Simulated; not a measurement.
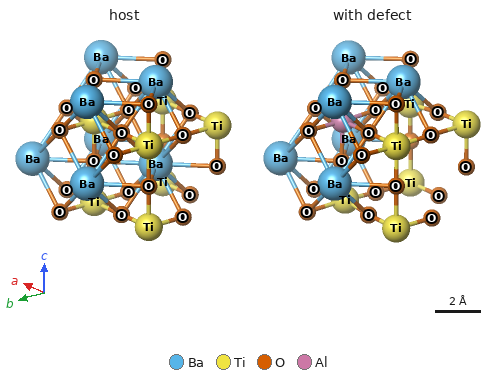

Left: perfect BaTiO₃. Right: the same region with a pair of point defects, after relaxing the atoms in a supercell of 40 sites. A ball-and-stick model of the atoms within 5.0 Å of one point, seen from a free direction.

All numbers below come from DFT, PBEsol, PAW, plane waves. Settings: plane-wave cutoff 420 eV; k-point mesh 1 × 1 × 1; mesh shifted by (0.25, 0.25, 0.25); no spin polarisation. Fermi-Dirac smearing of 0.01 eV. A uniform background neutralises the charged cell. The axes drawn are those of the host's conventional cell.

What kind of defect was made?

A titanium atom is replaced by aluminium and a barium atom is taken out (a vacancy), the two sites 3.4 Å apart.

The charge state of the cell is −1.

What does the relaxation do around it?

In the host the Ti atom has 6 O at 1.99 Å; the Al atom ends with 6 O at 1.96 to 1.97 Å. Around the empty Ba site the host had 12 O at 2.81 Å; after relaxation the nearest atoms are 12 O at 2.83 to 2.86 Å, 4 Ti at 3.24 to 3.26 Å. Of the host's atoms, a titanium atom moves furthest from its site, by 0.19 Å.

Limits of the set-up: the periodic images lie only 7.9 Å apart, so the values are limited by the cell's size; the cell is charged, on a uniform background, and energies carry no finite-size correction.

Run time: the PBEsol relaxation behind this (39 atoms in its input) needed 9.7 s of wall time on one NVIDIA GB300 GPU, with 8 threads of Arm Neoverse V2. The command was `dft run in.yaml --threads 8 --pin off --max-ram 118750MiB --runs-dir r --events-out ev --progress --plain --backend cuda --devices 0,`. The machine was shared, so the time is rough. The program was a development build.
